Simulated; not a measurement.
## In₂GaP₃: band-structure calculation (part 2 of 2)

The same run, continued: In₂GaP₃ (I-4m2, 6 atoms in the cell); DFT, HSE06, plane waves, PAW, no spin polarisation; cutoff 420 eV, 6×6×6 k-mesh, fixed occupations. The structure was built on a prototype by a generator; it need not be a known phase. The geometry comes from this level: r2SCAN.

Geometry of the input (Å; fractional positions):
```
-2.0294  2.0294  8.6837
2.0294  -2.0294  8.6837
2.0294  2.0294  -8.6837
Ga 0.0000  0.0000  0.0000
P  0.4257  0.9257  0.5000
In 0.3375  0.3375  -0.0000
P  0.7500  0.2500  0.5000
In 0.6625  0.6625  0.0000
P  0.0743  0.5743  0.5000
```

```
hybrid outer 2: dexx = +1.519e-6 eV, tail = 1.97e-8 eV, Δε = 2.93e-3 eV (about 7.06e-5 eV left of the loop's levels), ΔF = 6.28e-3 eV/Å (tail 6.99e-4)
the search or the solves at the SCF's close seem to have found levels that the self-consistency loop had missed (the run counts 2). By its estimate they hold under 1e-12 electrons; where the run keeps them, the occupations were computed again with them
NSCF: frozen V_eff on 9 k-points
hybrid SCF converged: 2 outer / 13 inner (+5 warm-up), last move |dexx| = 1.52e-6 eV, tail = 1.97e-8 eV
Stability not checked: this state was not tested for a lower state beside it, because the functional holds exact exchange (a hybrid, or Hartree-Fock), whose exchange loop this test does not read (fock_operator; see scf.lower_state_search)
Free energy (F): -17257.490683 eV
Frozen-core exchange: fock
Harris-Foulkes:  -17257.490683 eV  (|F-HF|=1.86e-10)
Internal energy: -17257.490683 eV  (E = F + TS)
E sigma→0 (E₀):  -17257.490683 eV
Fermi energy:    6.489079 eV
--- Per-component energies (eV) ---
  E_band       = -264.209614
  E_kinetic    = 811.161297
  E_local      = -5061.017315  (includes V_loc(G=0)·N_el)
  E_nonlocal   = 1262.536880
  E_hartree    = 2155.647548
  E_xc         = -546.572096
  E_vxc        = -351.804616  (∫ρ·V_xc dr)
  E_exx        = -137.070163  (= α·E_x^exact, valence–valence)
  E_paw        = -12022.817713  (= ΣΔE_a)
  E_vpaw       = -962.240599  (= ΣTr[D̂ρ^β])
  E_aug_tail   = -0.000046  (compensation charges beyond the density's cutoff)
  E_ewald      = -3720.266823
  E_core_change = 0.907747  (= ΣΔE_core)
  E_smearing   = -0.000000  (= −TS)
  E_closure    = -0.000000  (closes the sum)
  Σ components = -17257.490683   (vs F -17257.490683, Δ=0.00e0)
--- Forces (eV/Å), atoms counted from 1 ---
  atom   1  Ga     0.00000000    -0.00000000    -0.00000000
  atom   2  P     -0.00000000    -0.00000000    -0.06836020
  atom   3  In     0.00000000     0.00000000     0.00026568
  atom   4  P     -0.00000000     0.00000000     0.00000000
  atom   5  In     0.00000000     0.00000000    -0.00026568
  atom   6  P     -0.00000000     0.00000000     0.06836020
  max |Σ_I F_I| component: 6.16e-17 eV/Å
--- Stress (GPa, compression-positive) ---
        0.044318      -0.000000       0.000000
       -0.000000       0.044318      -0.000000
        0.000000      -0.000000      -0.102328
  P = ⅓ Tr σ = -0.0046 GPa (-0.046 kbar)
--- Band table (eV; the first three rows and the last of 30) ---
  k-point 0: bands = ["-10.7894", "-10.7431", "-10.7431", "-10.7034", "-10.6541", "-9.5924", "-9.5035", "-9.4136", "-9.4136", "-9.3640", "-9.3640", "-9.3063", "-9.2893", "-9.2776", "-9.2642", "-6.5518", "-4.9096", "-4.7326", "1.4154", "1.4431", "3.9789", "3.9789", "4.6076", "4.6076", "6.3463", "6.4891", "6.4891", "8.0787", "9.0153", "9.1008", "9.8918", "10.4692"]
  k-point 1: bands = ["-10.7813", "-10.7527", "-10.7412", "-10.6985", "-10.6580", "-9.5732", "-9.4804", "-9.4495", "-9.4061", "-9.3842", "-9.3762", "-9.2914", "-9.2893", "-9.2778", "-9.2756", "-6.0909", "-4.5921", "-4.4794", "0.8570", "0.9902", "3.2745", "3.4126", "4.2078", "4.5275", "4.5547", "5.5126", "5.6193", "10.0560", "10.2586", "10.6032", "10.6329", "11.3252"]
  k-point 2: bands = ["-10.7764", "-10.7698", "-10.7244", "-10.6907", "-10.6667", "-9.5922", "-9.4892", "-9.4634", "-9.3808", "-9.3678", "-9.3647", "-9.3142", "-9.3094", "-9.2618", "-9.2607", "-4.8686", "-4.0172", "-3.9330", "-0.1028", "0.5444", "1.5591", "2.6105", "2.6259", "4.2748", "4.3012", "4.4990", "4.7078", "9.0764", "9.5896", "9.7746", "10.1563", "12.7355"]
  k-point 29: bands = ["-10.7895", "-10.7431", "-10.7431", "-10.7034", "-10.6541", "-9.5869", "-9.5112", "-9.4148", "-9.4148", "-9.3627", "-9.3627", "-9.3078", "-9.2868", "-9.2777", "-9.2641", "-6.2611", "-5.8662", "-3.8164", "-0.1024", "3.7470", "3.7470", "4.1262", "4.1295", "5.4146", "5.4146", "5.7489", "5.7489", "8.7672", "9.0255", "10.1578", "10.1650", "10.3260"]
```

File bands.tsv
```
# k_distance	band_0	band_1	band_2	band_3	band_4	band_5	band_6	band_7	band_8	band_9	band_10	band_11	band_12	band_13	band_14	band_15	band_16	band_17	band_18	band_19	band_20	band_21	band_22	band_23	band_24	band_25	band_26	band_27	band_28	band_29	band_30	band_31
# fermi_ev = 6.489079
# lock_threshold_ev = 1e-6
# [0, 0, 0] at k_distance = 0.000000
# [0, 0, 0.5] at k_distance = 1.094644
# [0.25, 0.25, 0.25] at k_distance = 1.275534
# [0, 0.5, 0] at k_distance = 2.049564
# [0.5, 0.5, -0.5] at k_distance = 2.844450
# [0.2636536845, 0.7363463155, -0.2636536845] at k_distance = 3.576207
# [-0.2636536845, 0.2636536845, 0.2636536845] at k_distance = 3.947734
# [-0.0273073689, 0.0273073689, 0.5] at k_distance = 4.679491
# [0.5, 0.5, -0.0273073689] at k_distance = 5.051017
# levels_relative_to = fermi_ev
# free_energy_ev = -17257.490683
# largest_residual_norms_ev = 7.160e-4 8.603e-4 9.693e-4 1.009e-3 9.906e-4 2.225e-4 2.718e-4 2.636e-4 2.691e-4 2.721e-4 2.721e-4 2.115e-4 2.472e-4 2.387e-4 2.387e-4 2.233e-4 2.061e-4 1.895e-4 5.435e-4 6.466e-4 1.093e-3 1.101e-3 1.117e-3 1.129e-3 7.046e-4 6.837e-4 7.883e-4 1.117e-3 1.028e-3 1.057e-3 1.454e-3 1.501e-3
0.000000	-17.278523	-17.232192	-17.232192	-17.192467	-17.143146	-16.081459	-15.992592	-15.902651	-15.902651	-15.853034	-15.853034	-15.795399	-15.778413	-15.766696	-15.753257	-13.040873	-11.398665	-11.221700	-5.073709	-5.045982	-2.510147	-2.510147	-1.881507	-1.881507	-0.142788	0.000000	0.000000	1.589645	2.526258	2.611697	3.402673	3.980090
1.094644	-17.266929	-17.266887	-17.200309	-17.176288	-17.160420	-16.108594	-15.993303	-15.957019	-15.860576	-15.826816	-15.826664	-15.813962	-15.813543	-15.741588	-15.740387	-10.361888	-10.327939	-10.066765	-7.239927	-6.158978	-5.980741	-3.292084	-3.212356	-3.157250	-3.152611	-2.647184	-2.626475	2.304738	2.782993	3.926402	4.046472	4.398603
1.275534	-17.266934	-17.266905	-17.200304	-17.176287	-17.160416	-16.108590	-15.993405	-15.956918	-15.860604	-15.826856	-15.826619	-15.813841	-15.813663	-15.741557	-15.740414	-10.358508	-10.331813	-10.066253	-7.239866	-6.162771	-5.975931	-3.421989	-3.293393	-2.986050	-2.893564	-2.776420	-2.729041	2.753928	2.817576	3.124681	3.388893	5.133108
2.049564	-17.267817	-17.246351	-17.230957	-17.180040	-17.150784	-16.052573	-15.994396	-15.940544	-15.900744	-15.884167	-15.871563	-15.781084	-15.776842	-15.759306	-15.749808	-11.321825	-11.194925	-10.938006	-6.570763	-5.917419	-5.561353	-2.794056	-2.571665	-1.657154	-1.144032	-0.953008	-0.875071	2.097577	3.266837	3.813481	5.188114	5.518226
2.844450	-17.278560	-17.232180	-17.232180	-17.192474	-17.143130	-16.075956	-16.000274	-15.903880	-15.903880	-15.851772	-15.851772	-15.796929	-15.775884	-15.766742	-15.753194	-12.750165	-12.355248	-10.305523	-6.591435	-2.742111	-2.742111	-2.362902	-2.359534	-1.074491	-1.074491	-0.740138	-0.740138	2.278071	2.536470	3.668708	3.675874	3.836911
3.576207	-17.267790	-17.246340	-17.230964	-17.180134	-17.150738	-16.052326	-15.994334	-15.940726	-15.900523	-15.884485	-15.871213	-15.780948	-15.776739	-15.759704	-15.749882	-11.354387	-11.172441	-10.956516	-6.375123	-6.080264	-5.494396	-3.414712	-1.674447	-1.581077	-1.493644	-0.986602	-0.828117	2.299065	2.752253	3.836167	5.291230	5.646594
3.947734	-17.267790	-17.246340	-17.230964	-17.180134	-17.150738	-16.052326	-15.994334	-15.940726	-15.900523	-15.884485	-15.871213	-15.780948	-15.776739	-15.759704	-15.749882	-11.354387	-11.172441	-10.956516	-6.375123	-6.080264	-5.494396	-3.414712	-1.674447	-1.581077	-1.493644	-0.986602	-0.828117	2.299065	2.752253	3.836167	5.291230	5.646594
4.679491	-17.266870	-17.266647	-17.200712	-17.176381	-17.160276	-16.107719	-15.992817	-15.956937	-15.860951	-15.827317	-15.827216	-15.813885	-15.813593	-15.741885	-15.740599	-10.365133	-10.361045	-10.086853	-7.211074	-6.145447	-5.958075	-3.315710	-3.272637	-3.097373	-3.052789	-2.671481	-2.646629	2.359747	2.834453	3.937224	4.056130	4.410409
5.051017	-17.266870	-17.266647	-17.200712	-17.176381	-17.160276	-16.107719	-15.992817	-15.956937	-15.860951	-15.827317	-15.827216	-15.813885	-15.813593	-15.741885	-15.740599	-10.365133	-10.361045	-10.086853	-7.211074	-6.145447	-5.958075	-3.315710	-3.272637	-3.097373	-3.052789	-2.671481	-2.646629	2.359747	2.834453	3.937224	4.056130	4.410409
```

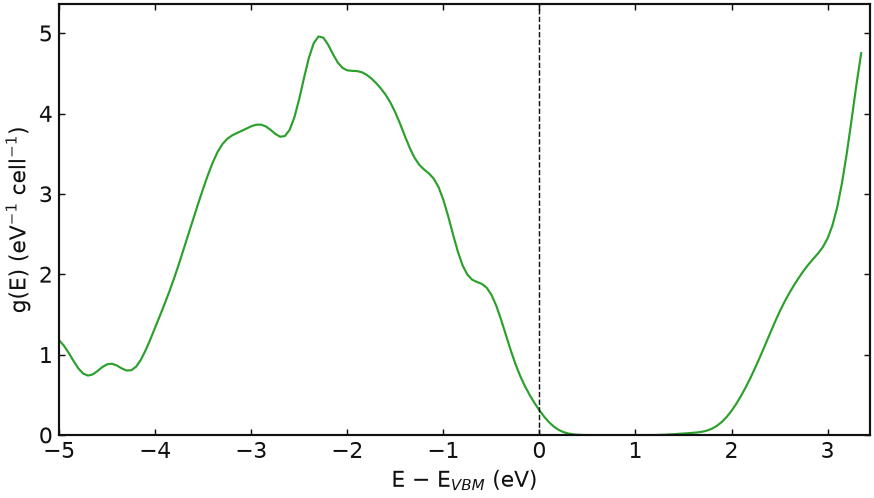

Fig. 1: Density of states (the curve is built from the levels of the k mesh with Gaussians 0.4 eV wide, which also blur the band edges), with energies from the valence-band top. There is a gap of 1.59 eV on the k-point mesh. Small ripples come from the finite k-point mesh.

Cost: the HSE06 single point behind this (6 atoms in its input) needed 8.5 min of wall time on 4 threads of Intel Xeon Platinum 8259CL (Skylake/Cascade Lake), with a peak memory of 4.6 GiB. The command was `dft run input.yaml --threads 4 --pin off --max-ram 6451MiB --backend cpu --events-out ev --progress --plain --runs-dir out`. The host was shared, so the time is rough. The program was a development build.
